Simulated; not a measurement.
**Run report: AgCl, geometry relaxation**

The run: geometry relaxation of AgCl (Pm-3m, 2 atoms in the cell). Method and program: DFT PBE, scalar-relativistic, plane waves, PAW, no spin polarisation.

The structure was made by swapping elements on the sites of another compound; it need not be a known phase. It belongs to a series of runs on one base structure; here: caesium chloride type (Pm-3m, No. 221).

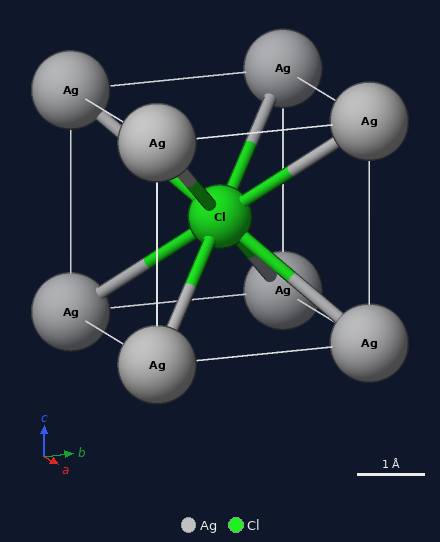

*The input geometry (ball-and-stick view of the cell of the calculation, seen slightly off an axis).*

**Results in brief**

- outcome: converged
- space group (tolerance 0.01 Å): Pm-3m (221)
- electrons treated: 26
- free energy: −8670.6203 eV
- Fermi energy: 8.738 eV
- gap on the k-point mesh: 0.57 eV
- pressure: 0.00 GPa
- final volume: 40.38 Å³
- largest force (length of the vector) at the end: under 0.001 eV/Å
- final cell: a = 3.431 Å, b = 3.431 Å, c = 3.431 Å, α = 90.00°, β = 90.00°, γ = 90.00°
- hardware: 1 thread of AMD EPYC (Zen 5), 128 GiB of memory available, shared host
- wall time: 2 s
- peak memory: 0.4 GiB

**The input**
```yaml
crystal:
  lattice:
    - [3.430840824, 0.0, 0.0]
    - [0.0, 3.430840824, 0.0]
    - [0.0, 0.0, 3.430840824]
  atoms:
    - { symbol: Ag, position: [0.0, 0.0, 0.0] }
    - { symbol: Cl, position: [0.5, 0.5, 0.5] }
basis:
  ecutwfc: 420
kpoints:
  mp_grid: { grid: [10, 10, 10] }
hamiltonian:
  xc: pbe
scf:
  occupations: { method: gaussian, width: 0.02 }
output:
  forces: true
  stress: true
  eigenvalues: true
  write_density: true
  write_potential: true
  elf: true
  volumetric_format: npy
relax:
  adjacent_minimum: "off"
  f_tol: 0.01
  max_steps: 80
  cell: { stress_tol: 0.05 }
```

Command:
```bash
dft run input.yaml --threads 1 --pin off --max-ram 2560MiB --backend cpu --events-out ev --progress --plain --runs-dir out
```

**Log**
```
Engine: dft, x86_64-unknown-linux-gnu
Pseudopotentials: kind: paw
Pseudopotential: Ag, paw, valence charge 19, recommended cutoff 420 eV (normal), Ag.paw
Pseudopotential: Cl, paw, valence charge 7, recommended cutoff 420 eV (normal), Cl.paw
Functional definition: PBE
  parameter kappa = 0.804
  parameter beta = 0.06672455060314922
  exchange = pbe_x(kappa = kappa, mu = beta*pi^2/3)
  correlation = pbe_c(beta = beta)
Crystal: 2 atoms, lattice volume = 40.383 Å³
Basis set: ecut = 420 eV, 751 PW (Γ), exchange–correlation on 48×48×48 points (8 copies of the dense FFT grid, shifted against one another)
Bands: 17, of which v1, the nominal top of the filled ones, is band 13 counted from 1 (12 counted from 0)
Symmetry: 48 space group operations
Space group: Pm-3m (ITA 221), of the structure as read, at distance tolerance 3.4e-5 Å
k-points: 56 of 1000
Non-local potential: Ag, projectors of the file, l = 0: 3, l = 1: 2, l = 2: 2, l = 3: 1
Non-local potential: Cl, projectors of the file, l = 0: 2, l = 1: 2, l = 2: 2
PAW form: soft (Blöchl's): semilocal exchange-correlation on the pseudo side does not see the compensation charge
PAW one-centre angular grid: Ag, 590 points (default); XC on 64 Gauss nodes
PAW one-centre angular grid: Cl, 110 points (default); XC on 64 Gauss nodes
Initial density: superposition of atomic densities (neutral atoms: chi_scale 0, normalization atom), corrected by the library's trained network
Initial wavefunctions: pseudopotential atomic-orbital guess
Functional: x = pbe(κ = 0.804, μ = 0.2195149727645171), c = pbe(β = 0.06672455060314922)
SCF iter   1: F=—  HF=-8670.619965 eV  |F-HF|=—  |Δ(HF+E_count)|=         —  Δρ=1.63e-3  dr2=6.14e-4  ethr=1.77e-3  ⟨swp⟩=5.1  Hψ=4602  notcnv=0
preconditioner: auto → none  [insulator: Δε(μ)=0.577 eV  Ē_g=11.087 eV  σ=0.020 eV  W_gap=1.00  n_scr=6 (ndim 8)  ℏωp=24.8 eV  f_vac=0.000  D(μ)=0.00/eV (n_scr^D=0)  ε∞_Penn≈6.0]
SCF iter   2: F=—  HF=-8670.620308 eV  |F-HF|=—  |Δ(HF+E_count)|=   3.43e-4  Δρ=9.64e-4  dr2=1.80e-4  ethr=2.36e-6  ⟨swp⟩=2.3  Hψ=2287  notcnv=0
SCF iter   3: F=—  HF=-8670.620271 eV  |F-HF|=—  |Δ(HF+E_count)|=   3.72e-5  Δρ=4.51e-4  dr2=1.70e-5  ethr=6.94e-7  ⟨swp⟩=2.5  Hψ=1531  notcnv=0
SCF iter   4: F=—  HF=-8670.620299 eV  |F-HF|=—  |Δ(HF+E_count)|=   2.76e-5  Δρ=7.26e-5  dr2=7.63e-7  ethr=6.54e-8  ⟨swp⟩=2.6  Hψ=1506  notcnv=0
iter 5 did not close the SCF: its close was put off for the readings that it lacked (scf_convergence_deferred on its scf_iter line)
SCF iter   5: F=-8670.620299 eV  HF=-8670.620299 eV  |F-HF|=1.82e-8  |Δ(HF+E_count)|=   9.12e-8  Δρ=1.53e-5  dr2=4.32e-8  ethr=2.93e-9  ⟨swp⟩=2.7  Hψ=1472  notcnv=0
SCF iter   6: F=-8670.620299 eV  HF=-8670.620299 eV  |F-HF|=1.57e-9  |Δ(HF+E_count)|=   3.72e-8  Δρ=3.15e-6  dr2=4.26e-9  ethr=1.66e-10  ⟨swp⟩=5.0  Hψ=5301  notcnv=0
SCF 1 converged in 6 iterations: F = -8670.620299 eV  dr2 = 4.26e-9
  greatest PAW one-centre occupation: 1.000 electrons in one spin orbital (limit 2), on the Ag atom at site 0 (counted from 0), in its partial waves of l = 0
relax step   1: F+E_penalty+E_count = -8670.62029886 eV  Δ(F+E_penalty+E_count) = +0.000e0 eV  max|allowed force component| = 8.415e-30 eV/Å  Δτ_max = 0.0000 Å  P = +0.003 GPa  Ω = 40.383 Å³  (6 SCF iters, dr2 threshold 1.00e-7 eV, accepted)
Initial density: handed on by an earlier stage of this run
Initial wavefunctions: pseudopotential atomic-orbital guess (no wavefunctions were taken with the density)
iter 1 solved again at ethr=8.78e-9 eV; its pass at ethr=3.10e-3 eV (dr2=2.28e-6 eV) is discarded
SCF iter   1: F=—  HF=-8670.620276 eV  |F-HF|=—  |Δ(HF+E_count)|=         —  Δρ=3.17e-6  dr2=4.16e-9  ethr=8.78e-9  ⟨swp⟩=3.7  Hψ=7521  notcnv=0
preconditioner: auto → none  [insulator: Δε(μ)=0.575 eV  Ē_g=11.076 eV  σ=0.020 eV  W_gap=1.00  n_scr=6 (ndim 8)  ℏωp=24.8 eV  f_vac=0.000  D(μ)=0.00/eV (n_scr^D=0)  ε∞_Penn≈6.0]
SCF iter   2: F=—  HF=-8670.620299 eV  |F-HF|=—  |Δ(HF+E_count)|=   2.30e-5  Δρ=9.44e-7  dr2=1.28e-10  ethr=1.60e-11  ⟨swp⟩=2.0  Hψ=1680  notcnv=0
SCF iter   3: F=—  HF=-8670.620299 eV  |F-HF|=—  |Δ(HF+E_count)|=  3.33e-10  Δρ=5.02e-7  dr2=4.50e-11  ethr=1.00e-12  ⟨swp⟩=6.7  Hψ=4643  notcnv=0
SCF iter   4: F=—  HF=-8670.620299 eV  |F-HF|=—  |Δ(HF+E_count)|=  1.38e-10  Δρ=2.77e-7  dr2=3.12e-11  ethr=1.00e-12  ⟨swp⟩=5.0  Hψ=3828  notcnv=0
SCF iter   5: F=-8670.620299 eV  HF=-8670.620299 eV  |F-HF|=0.00e0  |Δ(HF+E_count)|=  1.82e-11  Δρ=4.87e-8  dr2=8.32e-13  ethr=1.00e-12  ⟨swp⟩=4.0  Hψ=4022  notcnv=0
SCF 2 converged in 5 iterations: F = -8670.620299 eV  dr2 = 8.32e-13
relax step   2: F+E_penalty+E_count = -8670.62029886 eV  Δ(F+E_penalty+E_count) = -1.646e-9 eV  max|allowed force component| = 1.696e-29 eV/Å  Δτ_max = 0.0000 Å  P = +0.004 GPa  Ω = 40.383 Å³  stress off target by 3.53e-3 GPa  SCF on the basis re-selected at this cell (its energy is not comparable with the rows above)  (5 SCF iters)
```

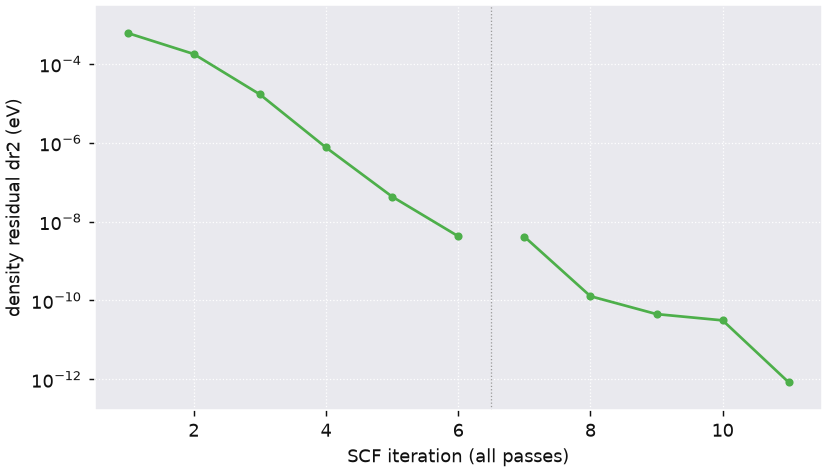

*Convergence of the self-consistent field: density residual dr2 against the SCF iteration. The dotted lines part the SCF passes of the relaxation: geometry steps, rejected trials and re-solves on a re-selected basis.*

The passes take 6 and 5 iterations.

```
basis re-selected at this cell: Δ(F+E_penalty+E_count) = -1.646e-9 eV, ΔP = +0.000 GPa vs the last step (what re-selecting the basis moved, of the pressure what is left beyond the Pulay correction that the steps carried, after the strain that the cell walked since its last selection, with what the two solves' SCF thresholds leave and, on support functions, any second-order correction that the steps lacked; it is no measure of the basis error at this ecutwfc). This SCF's stress stands 3.53e-3 GPa from its target on what of the cell is left free (relax.cell.stress_tol is 5.00e-2 GPa) and its largest allowed force component is 1.70e-29 eV/Å (relax.f_tol is 1.00e-2 eV/Å): within both
SCF converged after 5 iterations
Free energy (F): -8670.620299 eV
Harris-Foulkes:  -8670.620299 eV  (|F-HF|=0.00e0)
Internal energy: -8670.620299 eV  (E = F + TS)
E sigma→0 (E₀):  -8670.620299 eV
Fermi energy:    8.738367 eV
--- Per-component energies (eV) ---
  E_band       = -340.926788
  E_kinetic    = 688.453938
  E_local      = -3082.288699  (includes V_loc(G=0)·N_el)
  E_nonlocal   = 112.771644
  E_hartree    = 1353.748025
  E_xc         = -289.716078
  E_vxc        = -353.803804  (∫ρ·V_xc dr)
  E_paw        = -4564.698322  (= ΣΔE_a)
  E_vpaw       = -413.556285  (= ΣTr[D̂ρ^β])
  E_aug_tail   = 0.000406  (compensation charges beyond the density's cutoff)
  E_ewald      = -2888.891213
  E_smearing   = -0.000000  (= −TS)
  E_closure    = 0.000000  (closes the sum)
  Σ components = -8670.620299   (vs F -8670.620299, Δ=0.00e0)
--- Forces (eV/Å), atoms counted from 1 ---
  atom   1  Ag    -0.00000000    -0.00000000    -0.00000000
  atom   2  Cl     0.00000000    -0.00000000     0.00000000
  max |Σ_I F_I| component: 1.45e-29 eV/Å
--- Stress (GPa, compression-positive) ---
        0.003532       0.000000       0.000000
        0.000000       0.003532       0.000000
        0.000000       0.000000       0.003532
  P = ⅓ Tr σ = 0.0035 GPa (0.035 kbar)
--- Band table (eV; the first three rows and the last of 56) ---
  k-point 0: bands = ["-81.1241", "-44.6512", "-44.6512", "-44.6512", "-6.1364", "5.7247", "5.7247", "6.6669", "6.6669", "6.6669", "6.9409", "6.9409", "6.9409", "9.0252", "17.7764", "17.7764", "22.1413"]
  k-point 1: bands = ["-81.1240", "-44.6522", "-44.6512", "-44.6512", "-6.0956", "5.6115", "5.7382", "6.3838", "6.3838", "6.5957", "6.6716", "7.2597", "7.2597", "9.5414", "17.7739", "17.8185", "21.4562"]
  k-point 2: bands = ["-81.1239", "-44.6546", "-44.6510", "-44.6510", "-5.9853", "4.9898", "5.7741", "6.0570", "6.0570", "6.4869", "6.6842", "7.6850", "7.6850", "10.4655", "17.5161", "17.7671", "20.3111"]
  k-point 55: bands = ["-81.1230", "-44.6594", "-44.6594", "-44.6594", "-5.0000", "4.1353", "4.1353", "4.1353", "6.9832", "6.9832", "8.2772", "8.2772", "8.2772", "13.2255", "13.2255", "13.2255", "15.2247"]
--- Relaxed structure (1 steps of the walk, 1 accepted, 1 SCFs on fresh bases) ---
  F+E_penalty+E_count = -8670.62029886 eV   max|allowed force component| = 1.696e-29 eV/Å   (the final SCF, on the basis selected at the relaxed cell)
  cell:  # Å, volume = 40.3833 Å³
    - [3.430840824, 0.0, 0.0]
    - [0.0, 3.430840824, 0.0]
    - [0.0, 0.0, 3.430840824]
  atoms:
    - { symbol: Ag, position: [0.0, 0.0, 0.0] }
    - { symbol: Cl, position: [0.49999999999999994, 0.49999999999999994, 0.49999999999999994] }
```

**Trajectory as extended XYZ (Å, eV, eV/Å), 2 frames, from step=1 to step=2**
```
2
Lattice="3.4308 0.0000 0.0000 0.0000 3.4308 0.0000 0.0000 0.0000 3.4308" Properties=species:S:1:pos:R:3:forces:R:3 step=1 energy=-8670.62030 pressure_GPa=0.00
Ag    0.0000    0.0000    0.0000    0.0000   0.0000   0.0000
Cl    1.7154    1.7154    1.7154    0.0000   0.0000   0.0000
2
Lattice="3.4308 0.0000 0.0000 0.0000 3.4308 0.0000 0.0000 0.0000 3.4308" Properties=species:S:1:pos:R:3:forces:R:3 step=2 energy=-8670.62030 pressure_GPa=0.00
Ag    0.0000    0.0000    0.0000    0.0000   0.0000   0.0000
Cl    1.7154    1.7154    1.7154    0.0000   0.0000   0.0000
```

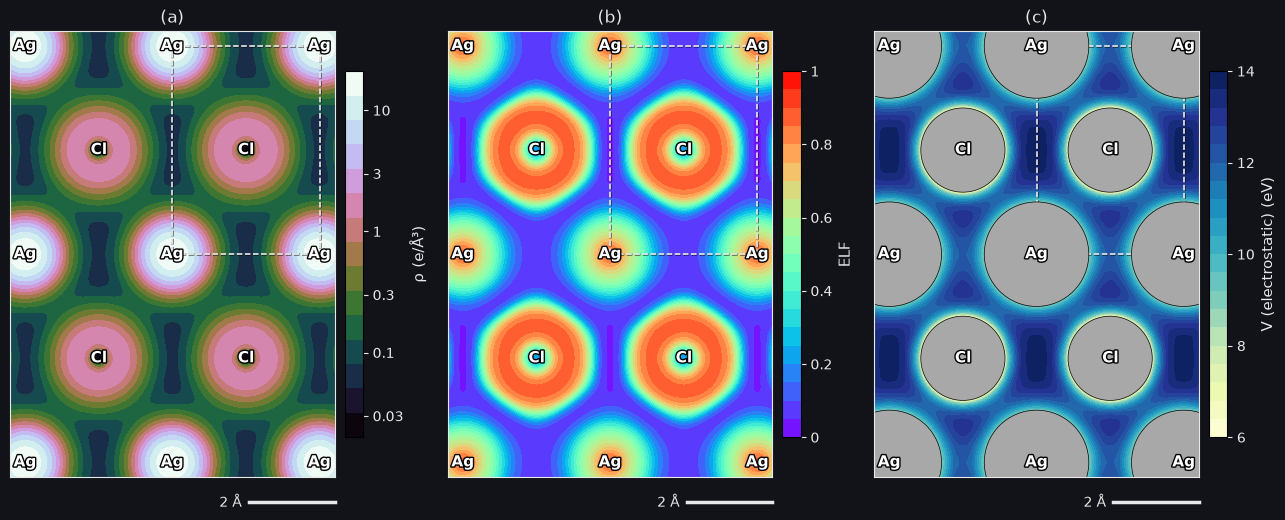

*(a) valence charge density (pseudo); (b) ELF; (c) electrostatic potential energy of an electron on the (11̄0) plane of the conventional cell. Grey discs, where drawn, cover atomic cores.*

Ag–Cl (2.97 Å): ρ is about 0.15 e/Å³ halfway; the ELF peaks at about 0.85 in the valence shell of Cl, 0.8 Å from its nucleus, and drops to about 0.10 between the two atoms, which marks a largely ionic contact. Away from the nuclei the density in this plane falls to 0.06 e/Å³ at its lowest. The strong features right at Ag lie inside the PAW spheres (semicore, d or f shells) and say nothing about bonding. Outside the cores the potential energy rises away from the atoms and is highest about 1.7 Å from the nearest atoms; outside the discs it spans about 8 eV, and its zero is arbitrary. Core electrons are frozen (PAW), so the fields are smoothed inside the atomic spheres.

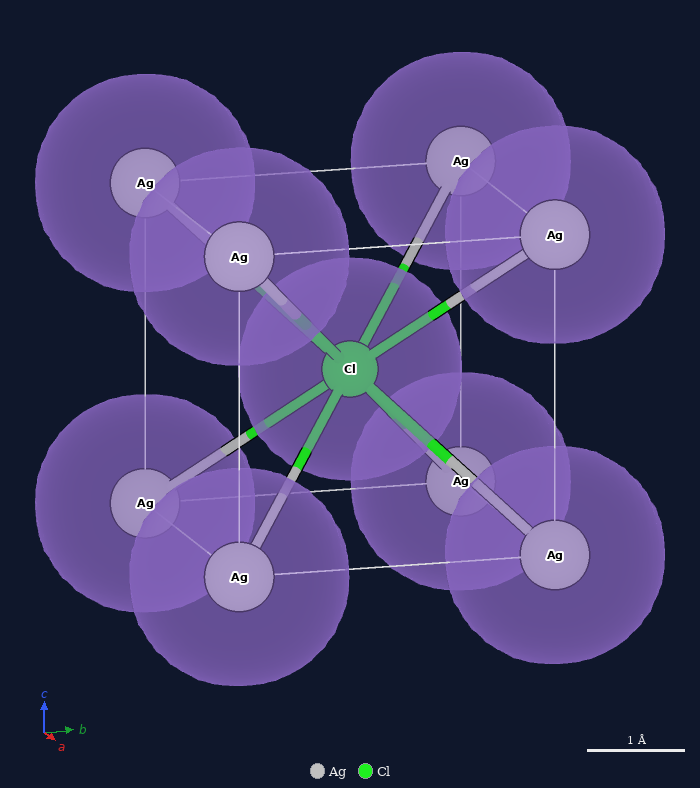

*Isosurface of the valence pseudo-density at 0.3 e/Å³ (purple), seen slightly off an axis. Sticks mark near contacts. The outline is the cell set on symmetry axes.*

At this value the density breaks into separate islands; it holds about 85 % of the electrons treated as valence (semicore included). It is pinched off along the Ag–Cl (2.97 Å) contacts. On the grid the lowest density along these lines, outside the cores, is 0.15 e/Å³ (Ag–Cl, 2.97 Å).
